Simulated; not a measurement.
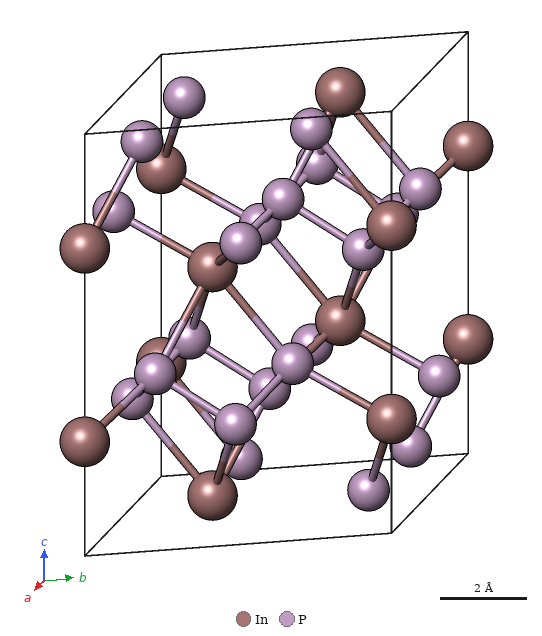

This ball-and-stick model is shown slightly off an axis. The parallelepiped is the conventional unit cell.

The composition is InP$_{3}$.

Question: What does the coordination shell of In look like?

Answer: Each In has six P at about 2.7 to 2.9 Å.

Question: What is the coordination of P?

Answer: Two In and two P (about 2.7 to 2.9 Å to In, 2.2 Å to P).

Question: How do the bonded atoms link up through the crystal?

Answer: The bonds build a three-dimensional framework.

The initial geometry was a structure as deposited in the Crystallography Open Database. The cell was then strained or its atoms displaced on purpose. The atoms were relaxed in a fixed cell with the program, DFT, PBE, plane-wave PAW, scalar-relativistic.

Time and hardware: the run behind this (8 atoms in its input) took 78 s of wall time on one thread of Intel Xeon Platinum 8488C (Sapphire Rapids), with a peak memory of 0.78 GiB. The host was shared, so the time is rough. The program was a development build.
